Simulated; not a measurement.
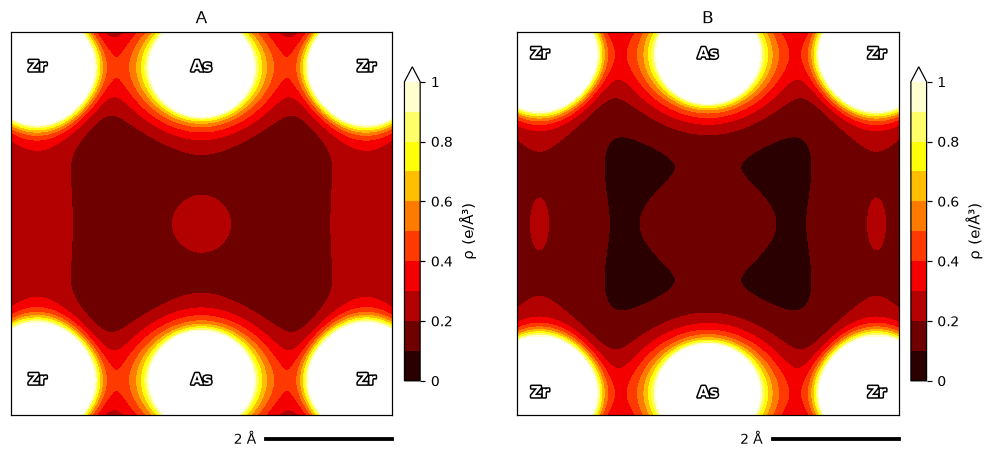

ZrAs. The valence charge density (pseudo) of two cells that differ in size and shape, on the (110) plane of each (indices in the axes of the calculation cell), at one length scale and on one colour scale: B has 22.3 Å³ an atom and A 18.6.

All numbers below come from Kohn-Sham DFT of a periodic cell, PBE, built-in PAW.

The larger cell:

```cif
data_structure
_symmetry_space_group_name_H-M 'P 1'
_symmetry_Int_Tables_number 1
_cell_length_a 3.1038
_cell_length_b 3.1038
_cell_length_c 5.3471
_cell_angle_alpha 90.000
_cell_angle_beta 90.000
_cell_angle_gamma 120.000
_cell_volume 44.61
loop_
_atom_site_label
_atom_site_type_symbol
_atom_site_fract_x
_atom_site_fract_y
_atom_site_fract_z
_atom_site_occupancy
Zr1 Zr 0.00000 0.00000 0.00000 1
As1 As 0.00000 0.00000 0.50000 1
```

The smaller cell: a = 2.868 Å, b = 2.868 Å, c = 5.221 Å, α = 90.00°, β = 90.00°, γ = 120.00°.

> What does the compression do to the bonding and the properties?

From the larger cell to the smaller, Zr–As goes from 2.67 to 2.61 Å, and the density at its midpoint from 0.38 to 0.42 e/Å³; the pressure goes from 1.0 to 20 GPa.

Wall-clock times with 2 atoms in the input: PBE single point, 1.2 s; PBE cell relaxation, 9.4 s. They ran on 2 threads of Arm Neoverse V1. This isn't a like-for-like benchmark. The hosts were shared, so the times are rough. The program was a development build.
